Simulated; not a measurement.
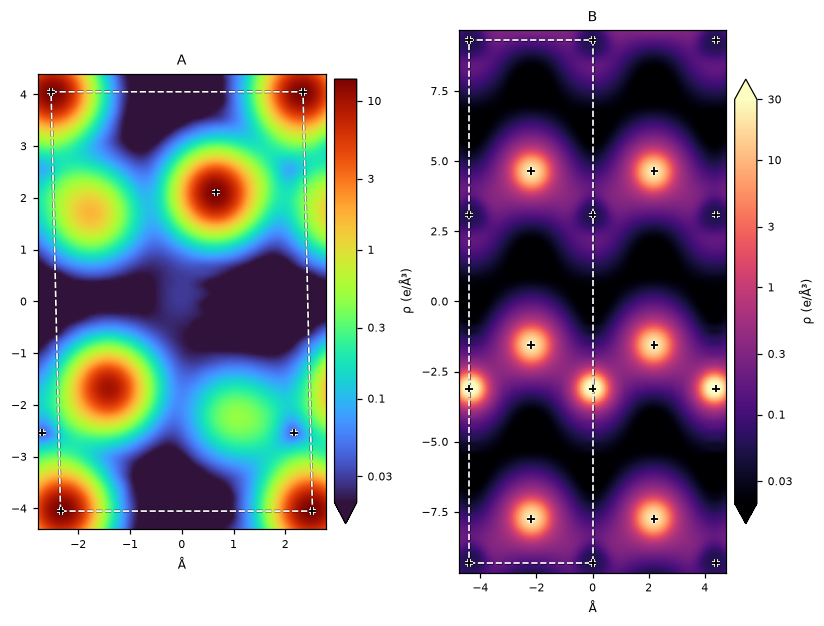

The valence electron density of 2 systems, each on a plane through atoms (crosses mark nuclei in the plane).

All numbers below come from DFT r2SCAN, scalar-relativistic, plane waves, PAW.

System 1: Al₅GaSb₆, the (010) plane of the conventional cell. Space group P-4m2; a structure generated by program, which may or may not match a known phase.

```yaml
crystal:
  lattice:
    - [4.40555, 0.00000, 0.00000]
    - [0.00000, 4.40555, 0.00000]
    - [0.00000, 0.00000, 18.62570]
  atoms:
    - { symbol: Al, position: [0.00000, 0.00000, 0.16685] }
    - { symbol: Al, position: [0.50000, 0.50000, 0.33376] }
    - { symbol: Al, position: [0.50000, 0.50000, 0.66624] }
    - { symbol: Al, position: [0.00000, 0.00000, 0.83315] }
    - { symbol: Al, position: [0.50000, 0.50000, 0.00000] }
    - { symbol: Ga, position: [0.00000, 0.00000, 0.50000] }
    - { symbol: Sb, position: [0.50000, 0.00000, 0.91659] }
    - { symbol: Sb, position: [0.00000, 0.50000, 0.08341] }
    - { symbol: Sb, position: [0.50000, 0.00000, 0.25029] }
    - { symbol: Sb, position: [0.00000, 0.50000, 0.41690] }
    - { symbol: Sb, position: [0.50000, 0.00000, 0.58310] }
    - { symbol: Sb, position: [0.00000, 0.50000, 0.74971] }
```

System 2: BeF₂, the (100) plane of the conventional cell. Space group P1; a structure generated by program, which may or may not match a known phase; computed pressure about −3 GPa in this cell.

Question: Which map belongs to which system?

Answer: Panel A is system 2, BeF₂: the plane holds Be and F. Be–F (1.56 Å): ρ at the midpoint is about 0.99 e/Å³. Panel B is system 1, Al₅GaSb₆: the plane holds Al, Ga and Sb. Ga–Sb (2.69 Å): ρ is about 0.4 e/Å³ halfway.

Cost: of two timed runs behind this (r2SCAN single point; inputs of 12 atoms), the shorter took 1.9 min of wall time and the longer 2.1 min, on 4 threads of AMD EPYC 7R43 (Zen 3) or Intel Xeon Platinum 8259CL (Skylake/Cascade Lake). Launch command: `dft run input.yaml --threads 4 --pin off --max-ram 8192MiB --backend cpu --events-out ev --progress --plain --runs-dir out`. The hosts were shared with other jobs. The program was a development build.
